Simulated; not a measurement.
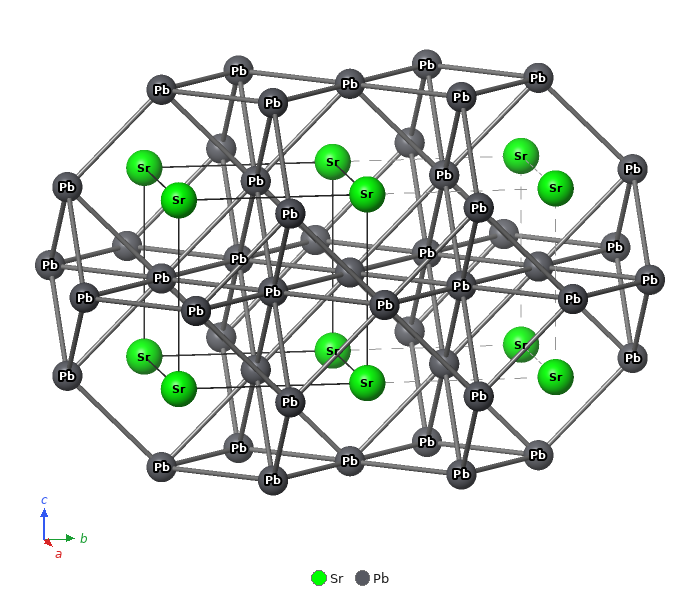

SrPb3 (space group Pm-3m, No. 221): the input geometry of an electronic-structure calculation (not necessarily at equilibrium); the starting structure was generated, so it need not be a known form of this composition.

Bonds are taken as Pb–Pb below 4 Å; Sr is left out of the net, as the electropositive filling of the structure; no other contact counts. Simplification: prune 0- and 1-connected atoms, fold 2-connected ones into links.

What kind of net remains, and which atoms are its nodes?

Answer. A uninodal 8-connected, three-periodic net: Pb is an 8-connected node.

Does the net have a name?

Answer. It is the reo net, known from the oxygen array of ReO3.

Is the net interpenetrated?

Answer. It is a single net, without interpenetration.

Give the point symbol of each node (shortest cycle at each angle).

Answer. Pb: 3⁸·4⁸·5⁸·6⁴.

Give the first ten terms of the coordination sequence (nodes one, two, three … edges away).

Answer. Pb: 8, 30, 68, 126, 180, 286, 348, 510, 572, 798.

The simplified net, drawn on the atoms' positions. Nodes are coloured by element. Short stubs are edges that leave the cut-out.

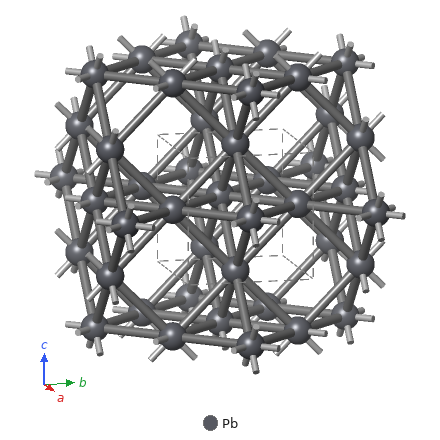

Timing: the PBEsol single point behind this (4 atoms in its input) took 2.8 s (wall time) on 4 threads (processor not recorded). Launch command: `dft run input.yaml --threads 4 --pin off --max-ram 4096MiB --backend cpu --events-out ev --progress --plain --runs-dir out`. The program was a development build.
